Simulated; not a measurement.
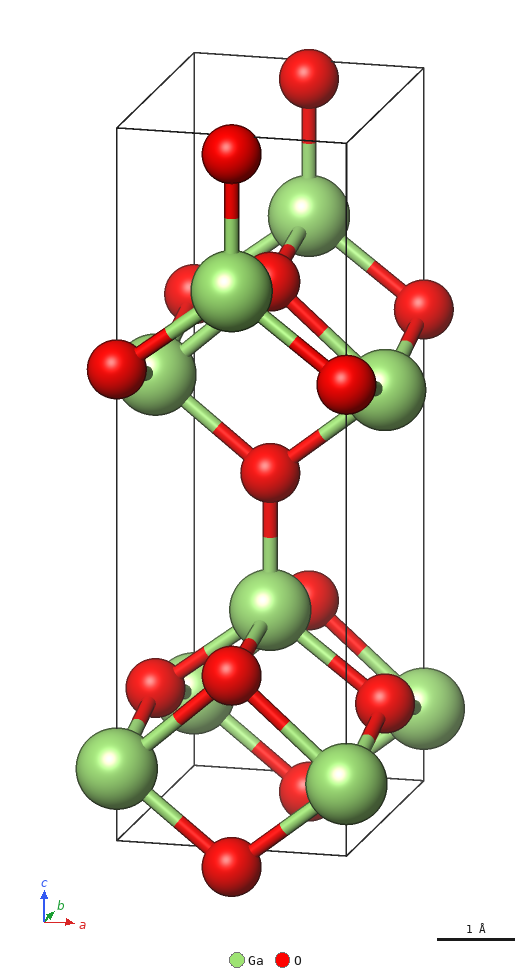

Shown here is a ball-and-stick view of the crystal, taken slightly off an axis. One conventional unit cell is framed, with atoms on its boundary repeated.

Ga2O3, space group Amm2 (No. 38), a = 3.09 Å, b = 3.97 Å, c = 9.60 Å, α = 90.00°, β = 90.00°, γ = 90.00°.

Method used: unnamed code, DFT PBE, scalar-relativistic, plane waves, PAW. It ran with wavefunction cutoff 420 eV, k-points about 0.21 Å⁻¹ apart, no spin polarisation.

What is the electronic character?

A semiconductor at this level, with a gap of 2.10 eV on the k-mesh (the true edges may lie between mesh points, so the gap can be somewhat smaller).

Provenance: a structure type filled with these elements by a generator (whether the compound takes this form wasn't checked). The atoms were relaxed in a fixed cell with DFT PBE, scalar-relativistic, plane waves, PAW.

The PBE elastic-constant run behind this (5 atoms in its input) took 21 min of wall time on one thread of Intel Xeon 6975P-C (Granite Rapids), with a peak memory of 0.76 GiB. The host was shared, and the program was a development build.
